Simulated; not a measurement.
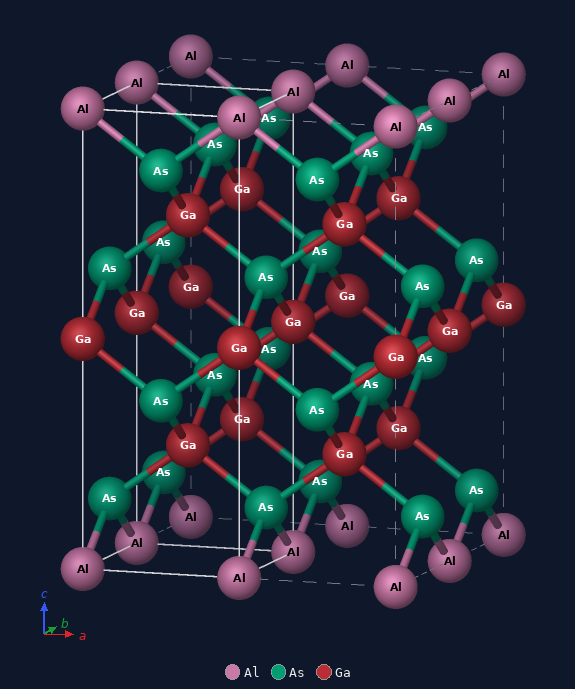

A ball-and-stick rendering, viewed slightly off an axis. 2×2×1 cells are drawn; the solid outline is the conventional unit cell.

AlGa3As4, space group P-4m2 (No. 115), a = 4.01 Å, b = 4.01 Å, c = 11.32 Å, α = 90.00°, β = 90.00°, γ = 90.00°.

Theory: difference of finished runs, DFT, PBE with spin-orbit coupling, plane waves, PAW. Numerical settings: a basis cut at 420 eV.

**Is it conducting or gapped at this level?**

A semiconductor at this level, with a gap of 0.68 eV.

It derives from a structure type filled with these elements by a generator (whether the compound takes this form wasn't checked). Earlier steps of the study, as a rule a relaxation of our own, may have changed the cell and positions, so they can lie some per cent off the listed ones. The program was used for an electronic-structure calculation on it.
